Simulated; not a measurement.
System: In.

```xyz
8
Lattice="6.6122 0.0000 0.0000 0.0000 6.6122 0.0000 0.0000 0.0000 6.6122" Properties=species:S:1:pos:R:3 pbc="T T T"
In    4.9591    1.6530    1.6530
In    1.6530    4.9591    1.6530
In    1.6530    1.6530    4.9591
In    4.9591    4.9591    4.9591
In    3.3061    0.0000    0.0000
In    0.0000    3.3061    0.0000
In    0.0000    0.0000    3.3061
In    3.3061    3.3061    3.3061
```

Space group Fd-3m; set up as In, diamond; a generated structure, not necessarily the stable one.

These are results of DFT, r2SCAN, plane waves (500 eV) with PAW, scalar-relativistic, not measurements.

Q: Predict the valence pseudo-density and electron localisation function between the atoms.

A: In–In (2.86 Å): ρ is about 0.27 e/Å³ halfway; the ELF is about 0.45 at the midpoint.

Q: Does the calculation give a band gap?

A: It has no gap at the Fermi level in this calculation.

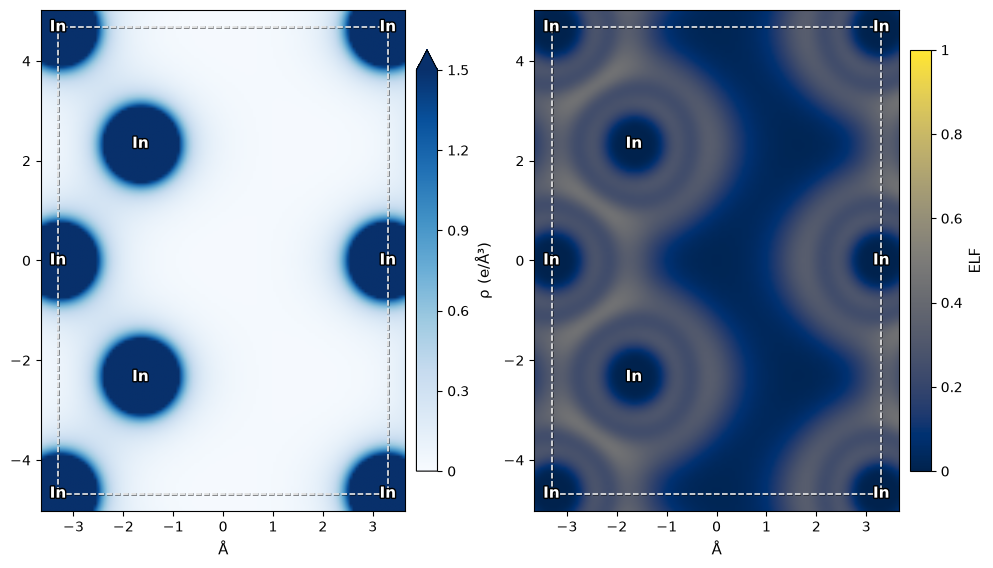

Computed valence pseudo-density and electron localisation function on the (011) plane of the conventional cell, in this order. 

Core electrons are frozen (PAW), and the valence fields are smoothed inside the atomic spheres.

Run time: the run behind this (2 atoms in its input) needed 27 s on one thread of Intel Xeon Platinum 8259CL (Skylake/Cascade Lake). The command was `dft run input.yaml --threads 1 --pin off --max-ram 3584MiB --backend cpu --events-out ev --progress --plain --runs-dir out`. The host was shared, and the program was a development build.
